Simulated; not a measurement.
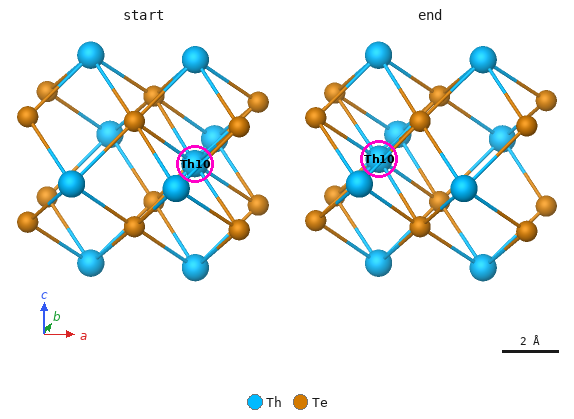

The two relaxed end points of a path for a defect cell of composition Th$_{11}$Te$_{12}$ (23 atoms in the cell). Style: ball-and-stick. Shown: the atoms within 5.5 Å of the middle of the path, slightly off an axis. The moving atom is ringed, with any periodic copies. Bonds to atoms that aren't drawn are left out.

Theory: DFT PBE, scalar-relativistic, plane waves, PAW.

Input file:
```yaml
crystal:
  lattice:
    - [11.5425457461, 0.0, 0.0]
    - [0.0, 7.6950304974, 0.0]
    - [0.0, 0.0, 7.6950304974]
  atoms:
    - { symbol: Th, position: [0.0, 0.0, 0.0] }
    - { symbol: Te, position: [0.1688469529, 0.2534358319, 0.2465641681] }
    - { symbol: Te, position: [0.1688469529, 0.2534358319, 0.7534358319] }
    - { symbol: Th, position: [0.0, 0.5, 0.0] }
    - { symbol: Te, position: [0.1688469529, 0.7465641681, 0.2465641681] }
    - { symbol: Th, position: [0.0, 0.5, 0.5] }
    - { symbol: Te, position: [0.1688469529, 0.7465641681, 0.7534358319] }
    - { symbol: Th, position: [0.3312130336, 0.0, 0.0] }
    - { symbol: Te, position: [0.5, 0.2474791325, 0.2525208675] }
    - { symbol: Th, position: [0.3294081527, 0.0, 0.5] }
    - { symbol: Te, position: [0.5, 0.2474791325, 0.7474791325] }
    - { symbol: Th, position: [0.3325771365, 0.5, 0.0] }
    - { symbol: Te, position: [0.5, 0.7525208675, 0.2525208675] }
    - { symbol: Th, position: [0.3312130336, 0.5, 0.5] }
    - { symbol: Te, position: [0.5, 0.7525208675, 0.7474791325] }
    - { symbol: Th, position: [0.6687869664, 0.0, 0.0] }
    - { symbol: Te, position: [0.8311530471, 0.2534358319, 0.2465641681] }
    - { symbol: Th, position: [0.6705918473, 0.0, 0.5] }
    - { symbol: Te, position: [0.8311530471, 0.2534358319, 0.7534358319] }
    - { symbol: Th, position: [0.6674228635, 0.5, 0.0] }
    - { symbol: Te, position: [0.8311530471, 0.7465641681, 0.2465641681] }
    - { symbol: Th, position: [0.6687869664, 0.5, 0.5] }
    - { symbol: Te, position: [0.8311530471, 0.7465641681, 0.7534358319] }
basis:
  ecutwfc: 420
  ecutrho_ratio: 4
kpoints:
  mp_grid: { grid: [2, 2, 2] }
hamiltonian:
  xc: pbe
scf:
  occupations: { method: gaussian, width: 0.05 }
output:
  forces: true
  stress: false
  eigenvalues: true
neb:
  images: 5
  climbing: immediate
  f_tol: 0.08
  max_iterations: 30
  order_check: false
  final_atoms:
    - { symbol: Th, position: [0.00247726, 0.0, 0.0] }
    - { symbol: Te, position: [0.16484357, 0.25343557, 0.24656443] }
    - { symbol: Te, position: [0.16484357, 0.25343557, 0.75343557] }
    - { symbol: Th, position: [0.00111359, 0.5, 0.0] }
    - { symbol: Te, position: [0.16484357, 0.74656443, 0.24656443] }
    - { symbol: Th, position: [0.00247726, 0.5, 0.5] }
    - { symbol: Te, position: [0.16484357, 0.74656443, 0.75343557] }
    - { symbol: Th, position: [0.33369023, 0.0, 0.0] }
    - { symbol: Te, position: [0.50253688, 0.25343557, 0.24656443] }
    - { symbol: Th, position: [0.00428333, 0.0, 0.5] }
    - { symbol: Te, position: [0.50253688, 0.25343557, 0.75343557] }
    - { symbol: Th, position: [0.33369023, 0.5, 0.0] }
    - { symbol: Te, position: [0.50253688, 0.74656443, 0.24656443] }
    - { symbol: Th, position: [0.33369023, 0.5, 0.5] }
    - { symbol: Te, position: [0.50253688, 0.74656443, 0.75343557] }
    - { symbol: Th, position: [0.66490319, 0.0, 0.0] }
    - { symbol: Te, position: [0.83369023, 0.24747936, 0.25252064] }
    - { symbol: Th, position: [0.66309712, 0.0, 0.5] }
    - { symbol: Te, position: [0.83369023, 0.24747936, 0.74747936] }
    - { symbol: Th, position: [0.66626686, 0.5, 0.0] }
    - { symbol: Te, position: [0.83369023, 0.75252064, 0.25252064] }
    - { symbol: Th, position: [0.66490319, 0.5, 0.5] }
    - { symbol: Te, position: [0.83369023, 0.75252064, 0.74747936] }
```

Launched with:
```bash
dft run input.yaml --threads 8 --pin off --max-ram 12288MiB --backend cpu --events-out ev --progress --plain --runs-dir out
```

### Predict the minimum-energy path and its barrier.

The barrier is about 1.96 eV in both directions, with image 3 at the top; the ends have the same energy. It is a vacancy jump: a nearby atom moves into the empty site and leaves its own site empty. A Th atom travels furthest, 3.75 Å from end to end, along −a, on a straight line. At the highest image its nearest neighbour (Te) is 3.00 Å away, against 3.32 Å at the start, and the surrounding atoms stand up to 0.24 Å off the mean of their end positions. The band is converged.

Energies of the converged images:

| image | path (Å) | E (eV) |
| --- | --- | --- |
| 0 | 0.00 | 0.000 |
| 1 | 0.64 | 0.506 |
| 2 | 1.29 | 1.432 |
| 3 | 1.93 | 1.956 |
| 4 | 2.58 | 1.432 |
| 5 | 3.22 | 0.506 |
| 6 | 3.87 | 0.000 |

The geometry at the top of the path:

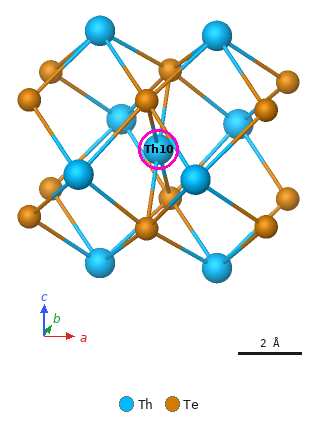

Limits of the set-up: the k-point mesh is coarse for a cell with partly filled bands; the periodic images lie only 7.7 Å apart, so the values are limited by the cell's size.

Time and hardware: the run behind this (23 atoms in its input) took 7.7 min of wall time on 8 threads of Arm Neoverse V2. The host was shared, and the program was a development build.
